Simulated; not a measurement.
Consider GaAs.

```
Ga As
1.0
     3.60640    0.00000    0.00000
    -1.80320    3.12324    0.00000
     0.00000    0.00000    3.57319
Ga As
1 1
Direct
  0.33333 0.66667 0.50000
  0.00000 0.00000 0.00000
```

Space group P-6m2; a cell that goes back to a database of computed crystals (as listed there, or changed since), not necessarily the ambient phase; a generated structure, not necessarily the stable one; computed pressure about −3 GPa in this cell.

Computed with an electronic-structure code, Kohn-Sham DFT of a periodic cell, PBE0, built-in PAW.

Q: Predict the valence pseudo-density and electron localisation function between the atoms.

A: Ga–As (2.74 Å): ρ is about 0.29 e/Å³ halfway; the ELF is about 0.60 at the midpoint.

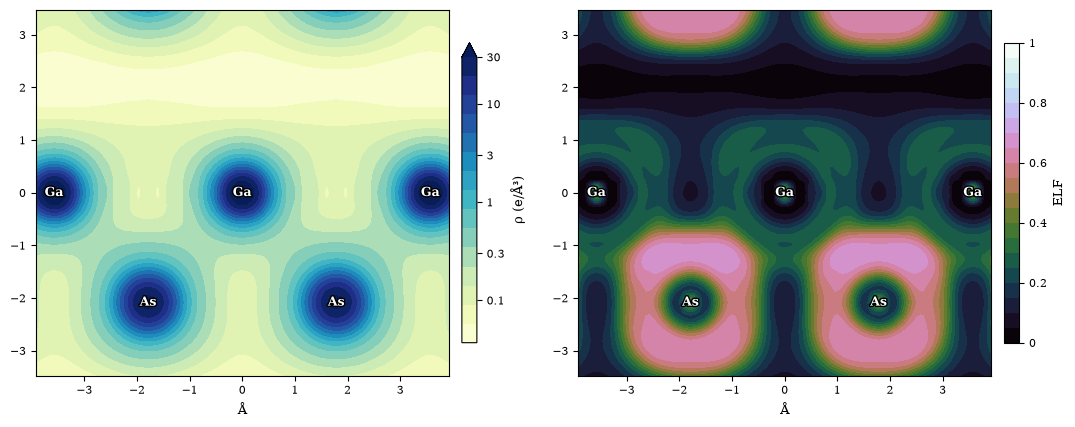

Computed valence pseudo-density and electron localisation function on the (110) plane of the conventional cell, in this order. 

Run time: a run of the PBE0 single point behind this (2 atoms in its input) took 19 s (wall time) on 2 threads of Arm Neoverse V1, with a peak memory of 0.86 GiB. The host was shared, so the time is rough. The program was a development build.
